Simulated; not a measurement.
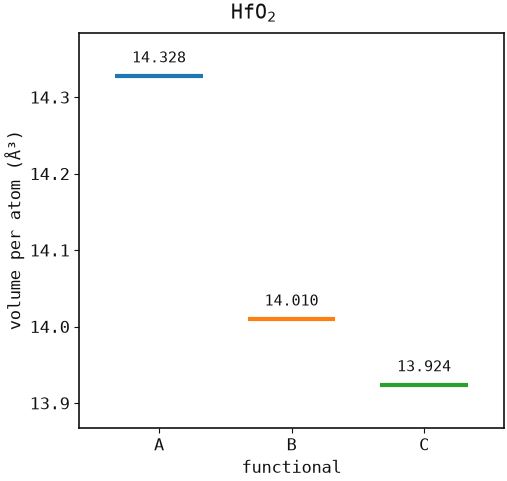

The figure shows the volume per atom by functional for HfO₂. The labels are replaced by letters. In alphabetical order the cases are: PBE; PBEsol; r2SCAN.

Calculation: relaxed lattice of one prototype by several density functionals, zero stress, symmetry kept, spin-unpolarised plane waves.

- prototype: anatase host
- atoms in cell: 6
- periodic directions: 3

### Which letter stands for which functional?

A: PBE (14.3 Å³); B: r2SCAN (14.0 Å³); C: PBEsol (13.9 Å³).

Time and hardware: 3 timed runs behind this (inputs of 6 atoms) needed 31 to 40 s of wall time each, on 2 threads of AMD EPYC 7R13 (Zen 3). The machines were shared, and the program was a development build.
